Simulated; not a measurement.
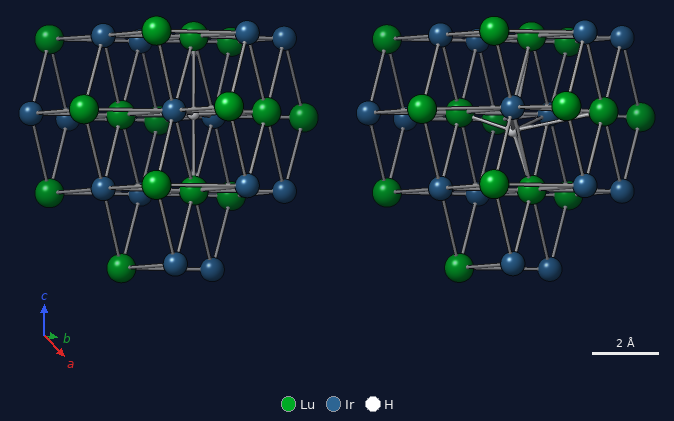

Two geometries of a defect cell of composition Lu16HIr16, drawn at one scale. One is the start of a relaxation, the other its converged end. The picture is a ball-and-stick view of the atoms within 5.0 Å of the atom that moves most (axes of the larger cell on standard axes (2 times the calculation's cell) (origin shifted)), seen from a free direction.

Level of theory: DFT PBEsol, scalar-relativistic, plane waves, PAW. Set-up: plane-wave cutoff 420 eV; k-point mesh 3 × 3 × 3; occupations gaussian; smearing width 0.05 eV; no spin polarisation; atoms relaxed in a fixed cell; force threshold 0.03 eV/Å; at most 40 steps.

Which of the two is the end point?

The left one is the relaxed one. Atoms near the defect were shaken at random by about 0.05 Å in each direction, so part of the fall in energy undoes that. After 4 accepted moves (5 points after the start) the energy has fallen by 1.027 eV per cell of the calculation. The largest force component goes from 2.3 to 0.018 eV/Å. 1 step only repeated the SCF at the same geometry. The largest move is that of the H atom, 0.77 Å along [1 0 2]. By element the largest moves are H 0.77 Å, Ir 0.14 Å, Lu 0.08 Å. The cell stays as it was. Among the contacts that change: H–Lu 2.989 → 2.364 Å, H–Lu 2.937 → 2.364 Å, H–Lu 1.831 → 2.353 Å, H–Lu 1.911 → 2.354 Å. Among the angles between lasting bonds that change: Ir–H–Ir 126.4° → 179.5°, Lu–H–Lu 127.2° → 90.3°, Lu–H–Ir 103.0° → 90.2°. The run took 8 min on 8 threads of Intel(R) Xeon(R) 6975P-C (Granite Rapids), with other jobs on the host, peak memory 8.6 GiB.
